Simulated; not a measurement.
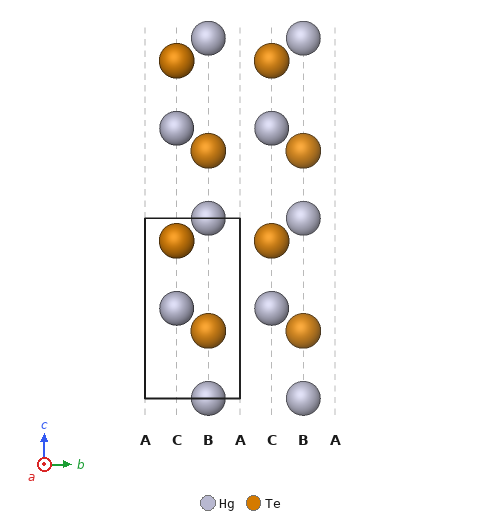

The picture looks along a close-packed row of the hexagonal mesh; c points upwards. The dashed lines mark the three columns A (0, 0), B (1/3, 2/3) and C (2/3, 1/3). The sequence starts with the first layer at or above the cell's origin.

System HgTe; source of the atomic positions: the input geometry of an electronic-structure calculation (not necessarily at equilibrium); the starting structure was generated, so it need not be a known form of this composition.

Give the sequence of layers in one repeat, with element and column.

Hg(B) – Te(B) – Hg(C) – Te(C) (four layers in 7.71 Å).

How are the Te layers alone stacked?

Te layers alone: BC, the hexagonal close-packed type.

Which positions between or in the Te layers do the other atoms fill?

Hg: two tetrahedral sites, counted in one hexagonal cell.

What short polytype symbol fits?

Polytype symbol 2H, the symbol of a tetrahedral polytype (number of double layers in the repeat and lattice).

The run behind this (4 atoms in its input) took 9.6 min of wall time on one thread (processor not recorded). The program was a development build.
